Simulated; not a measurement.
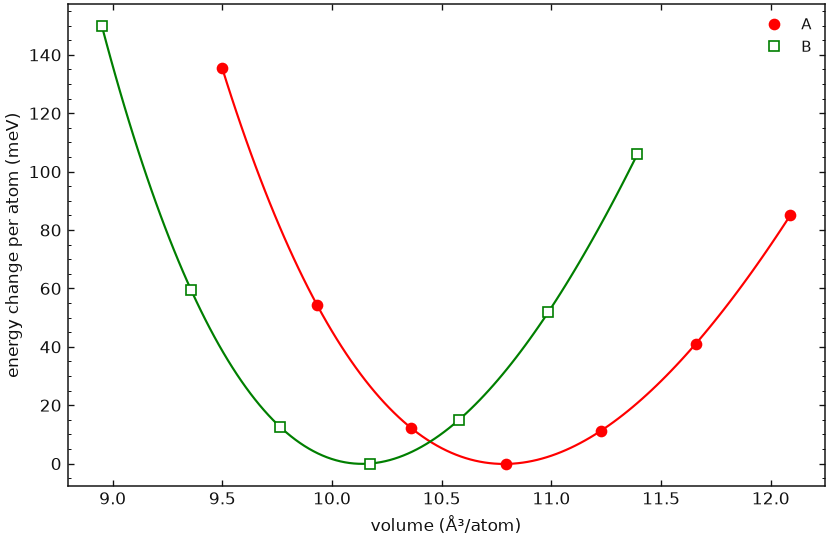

The figure compares two calculations of the energy against volume, each curve from its own zero. The first is for Co, space group P6/mmm (No. 191).

The cell holds 3 atoms.

Computed with an electronic-structure code: plane-wave DFT, scalar-relativistic PAW made under PBE with cores redone for the functional, no dispersion; the given relaxed cell is scaled uniformly, energy at zero smearing counts from the unscaled cell, pressure at the given Fermi-Dirac smearing is positive in compression. Level: r2SCAN, spin-polarised. The state reached is ferromagnetic.

- wave cutoff: 500 eV
- smearing width: 0.05 eV
- k mesh: 10×10×15

In the second, the level changes from r2SCAN with spin to r2SCAN without spin, each curve being scaled from that level's own relaxed cell. The second calculation uses k mesh 11×11×15 and smearing width 0.1 eV.

**Which of A and B is the second calculation, and what did the change do?**

B. The equilibrium volume falls from 10.78 to 10.14 Å³/atom (−5.9 %) and the bulk modulus rises from 219 to 273 GPa (+25 %). The moments swell the lattice: the magnetovolume effect.

For r2SCAN with spin, limits of the calculation: search for a lower magnetic state is off.

For r2SCAN without spin, limits of the calculation: held non-magnetic: a magnetic state may lie lower.

V0 and the bulk modulus come from third-order Birch–Murnaghan fits.

Timing: 14 timed runs behind this (r2SCAN equation of state; inputs of 3 atoms) took 20 s to 2.1 min of wall time each (median 60 s), on one thread of Intel Xeon Platinum 8259CL (Skylake/Cascade Lake). Launch command: `dft run input.yaml --threads 1 --pin off --max-ram 3584MiB --backend cpu --events-out ev --progress --plain --runs-dir out`. The hosts were shared with other jobs. The program was a development build.
